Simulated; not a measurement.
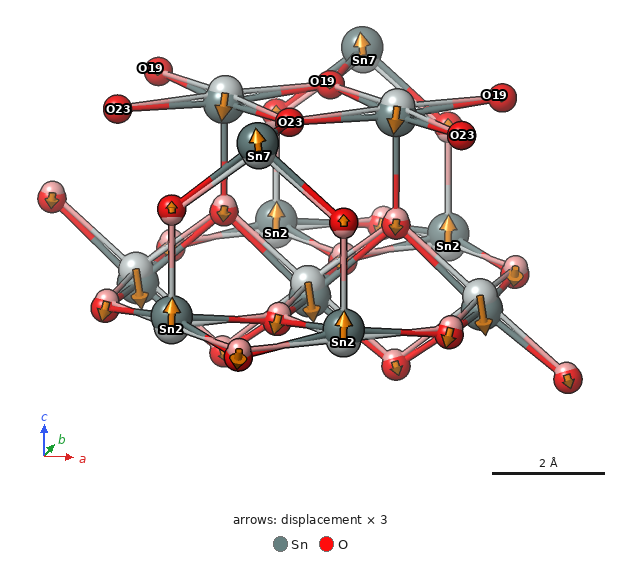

A relaxation of a slab of composition Sn$_{8}$O$_{16}$. The starting structure is drawn faded, the final one solid; orange arrows show the displacements, magnified 3 times.

A ball-and-stick model of the atoms within 5.0 Å of the atom that moves most (axes of the 2 × 1 repeat of the cell, outlined in the plane, without the vacuum), seen slightly off an axis.

Method: DFT, PBEsol, PAW, plane waves. Settings: plane-wave cutoff 420 eV; k-point mesh 6 × 3 × 1; no spin polarisation; atoms relaxed in a fixed cell; force threshold 0.03 eV/Å; at most 80 steps.

### What happened in the run?

The atom that moves furthest relative to the structure's centre is a Sn atom (0.27 Å at 11° to the normal (−c side)). Largest moves by element: Sn 0.27 Å, O 0.15 Å. The lattice vectors keep their values. Some distances before and after: O–Sn 2.036 → 2.164 Å, O–Sn 2.104 → 1.989 Å, O–Sn 2.039 → 2.124 Å, O–Sn 2.088 → 2.165 Å. Bond angles that change, for instance: O–Sn–O 179.5° → 163.1°, O–Sn–O 178.1° → 163.1°, O–Sn–O 89.5° → 98.4°. The energy falls by 1.360 eV per cell of the calculation in 4 accepted moves (5 points after the start). Largest force component: 2.5 eV/Å at the start, 0.0076 eV/Å at the end. 1 step only repeated the SCF at the same geometry. The run took 5.1 s on 1 × NVIDIA GB200 with 8 threads of Arm Neoverse-V2, peak memory 1.9 GiB.
